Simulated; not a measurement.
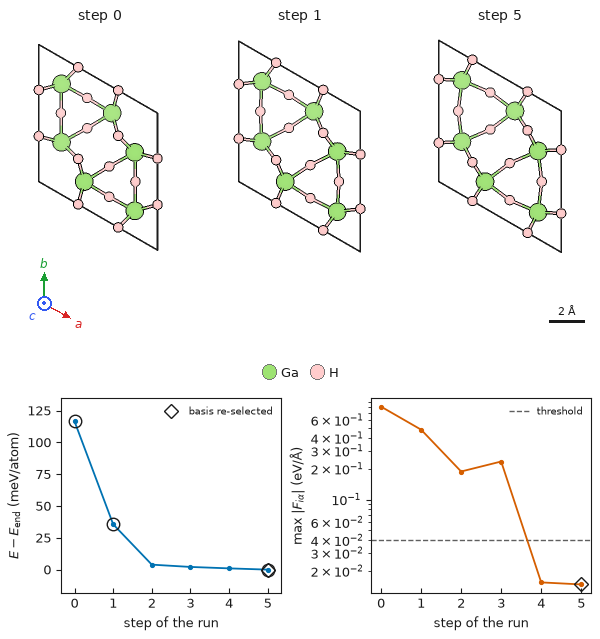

Frames of a relaxation of solid GaH3 (a generated structure, set up in P6_3/mmc) (coarse preliminary run), marked on the history of the run. Style: ball-and-stick. Shown: the cell of the calculation, along the c axis.

These are results of DFT PBE, scalar-relativistic, plane waves, PAW, not measurements.

Input
```yaml
crystal:
  lattice:
    - [7.89375765, 0.0, 0.0]
    - [-3.94687883, 6.83619466, 0.0]
    - [0.0, 0.0, 4.5861945]
  atoms:
    - { symbol: Ga, position: [0.19128802, 0.80871198, 0.25] }
    - { symbol: Ga, position: [0.19128802, 0.38257603, 0.25] }
    - { symbol: Ga, position: [0.61742397, 0.80871198, 0.25] }
    - { symbol: Ga, position: [0.80871198, 0.19128802, 0.75] }
    - { symbol: Ga, position: [0.80871198, 0.61742397, 0.75] }
    - { symbol: Ga, position: [0.38257603, 0.19128802, 0.75] }
    - { symbol: H, position: [0.18590667, 0.59295334, 0.25] }
    - { symbol: H, position: [0.40704666, 0.81409333, 0.25] }
    - { symbol: H, position: [0.0, 0.66872914, 0.0] }
    - { symbol: H, position: [0.0, 0.66872914, 0.5] }
    - { symbol: H, position: [0.33127086, 0.0, 0.0] }
    - { symbol: H, position: [0.33127086, 0.0, 0.5] }
    - { symbol: H, position: [0.40704666, 0.59295334, 0.25] }
    - { symbol: H, position: [0.0, 0.33127086, 0.0] }
    - { symbol: H, position: [0.0, 0.33127086, 0.5] }
    - { symbol: H, position: [0.33127086, 0.33127086, 0.0] }
    - { symbol: H, position: [0.33127086, 0.33127086, 0.5] }
    - { symbol: H, position: [0.66872914, 0.0, 0.0] }
    - { symbol: H, position: [0.66872914, 0.0, 0.5] }
    - { symbol: H, position: [0.66872914, 0.66872914, 0.0] }
    - { symbol: H, position: [0.66872914, 0.66872914, 0.5] }
    - { symbol: H, position: [0.81409333, 0.40704666, 0.75] }
    - { symbol: H, position: [0.59295334, 0.18590667, 0.75] }
    - { symbol: H, position: [0.59295334, 0.40704666, 0.75] }
basis:
  ecutwfc: 420
kpoints:
  mp_grid: { grid: [3, 3, 4] }
hamiltonian:
  xc: pbe
scf:
  occupations: { method: gaussian, width: 0.1 }
  lower_state_search: "off"
output:
  forces: true
  stress: true
  eigenvalues: true
relax:
  adjacent_minimum: "off"
  f_tol: 0.04
  max_steps: 70
  cell: { stress_tol: 0.4 }
```

Run as
```bash
dft run input.yaml --threads 1 --pin off --max-ram 2560MiB --backend cpu --events-out ev --progress --plain --runs-dir out
```

### Describe the path.

After 4 accepted moves (5 points after the start) the energy has fallen by 116 meV per atom. Largest force component: 0.81 eV/Å at the start, 0.015 eV/Å at the end. The pressure goes from 4.17 to −0.06 GPa. At 1 point the geometry stayed and the basis and grid were re-selected for the new cell (energy shift of 1.0 meV per atom at most each time). The largest moves relative to the cell, 0.46 Å, are those of 12 atoms (H9, H10, H11, H12 and others). H16 goes along [−1 −1 0]. Largest moves by element: H 0.46 Å, Ga 0.03 Å. The volume changes by +7.6 %, with a = b 7.894 → 8.136 Å (+3.1 %), c 4.586 → 4.643 Å (+1.2 %). Among the contacts that change: Ga1–H7 1.682 → 1.776 Å, Ga1–H10 1.774 → 1.767 Å. Among the angles between lasting bonds that change: H14–Ga2–H17 157.2° → 131.5°, Ga3–H19–Ga4 157.2° → 175.5°, H14–Ga2–H16 95.0° → 78.4°. The space group stays P6_3/mmc (No. 194). The run took 84 s on 1 thread of Arm Neoverse V1, with other jobs on the host, peak memory 0.54 GiB. Energy changes below include the shifts from bases selected anew. From step 0 to 1: H atoms move most (0.20 Å), volume +6.9 %, energy −80.9 meV per atom. From step 1 to 5: H atoms move most (0.26 Å), volume +0.7 %, energy −35.6 meV per atom.

```tsv
step	E − E(0), meV/atom	largest force component, eV/Å	pressure, GPa	volume, Å³/atom	note
0	0.00	0.8125	4.17	10.312	
1	-80.86	0.4836	0.69	11.019	
2	-112.56	0.1883	-0.81	11.292	
3	-114.36	0.2358	0.91	10.913	
4	-115.49	0.0155	-0.11	11.092	
5	-116.47	0.0148	-0.06	11.092	same geometry, new basis
```
